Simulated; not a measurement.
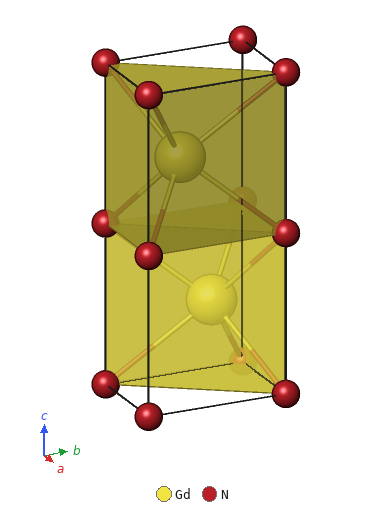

Drawn in the polyhedral manner and seen slightly off an axis. The wireframe shows the conventional unit cell.

GdN, anti-NiAs type, space group P6_3/mmc (No. 194), a = 3.437 Å, b = 3.437 Å, c = 5.965 Å, α = 90.00°, β = 90.00°, γ = 120.00°. Provenance: a structure type filled with these elements by a generator (whether the compound takes this form wasn't checked). Earlier steps of the study, as a rule a relaxation of our own, may have changed the cell and positions, so they can lie some per cent off the listed ones. A calculation with the program used it as input.

This one geometry was computed with an electronic-structure code (DFT, plane waves, PAW) at four levels of theory: PBEsol, r2SCAN, PBE with spin-orbit coupling and LDA.

**Which level gives the highest pressure at this volume, and what does that say about its equilibrium volume?**

Highest: PBE with spin-orbit coupling (-0.2 GPa), which points to the largest equilibrium volume. Lowest, with the smallest volume: LDA (-9.5 GPa). Levels within 0.5 GPa of each other can't be told apart.

**How does the band gap change with the level of theory?**

All levels give a metal.

**Collect the results in a table.**

| level | cutoff (eV) | k-mesh of the run's cell | gap (eV) | pressure (GPa) | absolute moment (μB/atom) |
| --- | --- | --- | --- | --- | --- |
| PBEsol | 420 | 10×10×8 | metal | -5.6 | 3.59 |
| r2SCAN | 500 | 10×10×8 | metal | -1.2 | 3.63 |
| PBE with spin-orbit coupling | 420 | 10×10×8 | metal | -0.2 | 3.56 |
| LDA | 420 | 10×10×8 | metal | -9.5 | 3.57 |

Gaps are taken on the k-mesh, the band path or extra points of each run.

Wall time of the runs with 4 atoms in the input: LDA single point, 10 s; PBEsol single point, 12 s; r2SCAN single point, 41 s; PBE single point with spin-orbit coupling, 2 min. They ran on 2 threads of Arm Neoverse V2. Launch command: `dft run input.yaml --threads 2 --pin off --max-ram 2662MiB --backend cpu --events-out ev --progress --plain --runs-dir out`. The times give a sense of scale, and aren't a controlled comparison. The hosts were shared with other jobs. The program was a development build.
